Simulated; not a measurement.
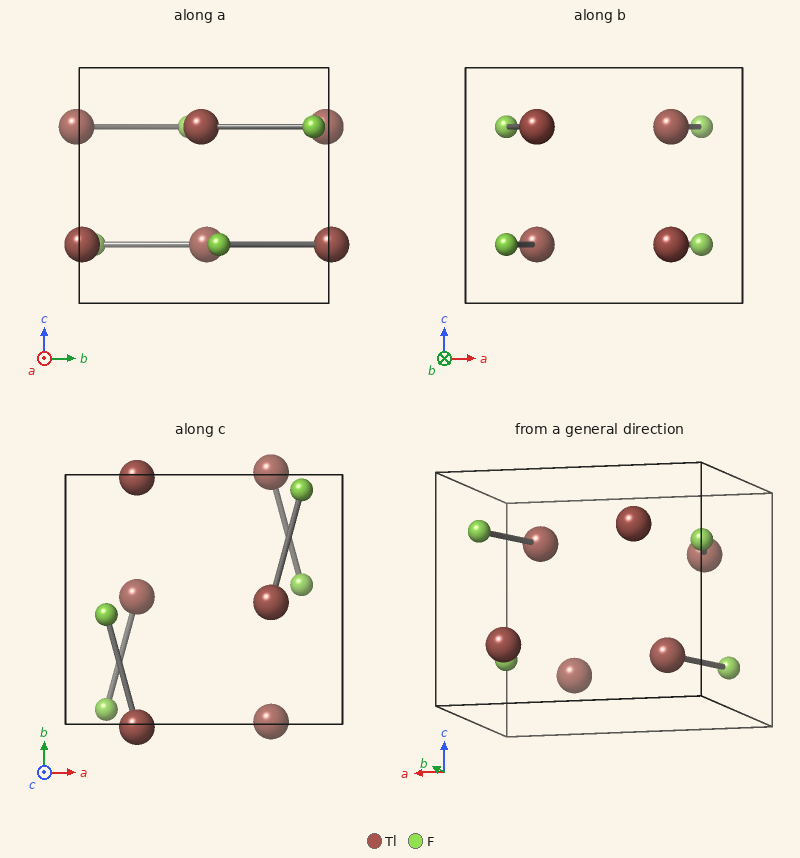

A ball-and-stick rendering, viewed along the a axis, along the b axis, along the c axis and from a general direction. The lines enclose the conventional unit cell; boundary atoms appear with their images.

Unit-cell dimensions: a = 6.096 Å, b = 5.489 Å, c = 5.183 Å, α = 90.00°, β = 90.00°, γ = 90.00°.

The bonds drawn are F–Tl up to 2.63 Å (cut-off distances).

Question: Determine the stoichiometry.

Answer: TlF. The cell holds 4 Tl, 4 F, counting shared atoms by their share.

Question: Which of the 230 space groups is it?

Answer: Pbcm (No. 57), with Tl on 4d and F on 4d.

The cell started as a structure as deposited in the Crystallography Open Database. Earlier steps of the study may have refined or changed the cell and positions. A calculation with the program used it as input.

Time and hardware: the run behind this (16 atoms in its input) took 4.9 min of wall time on one thread of Arm Neoverse V1. The host was shared with other jobs. The program was a development build.
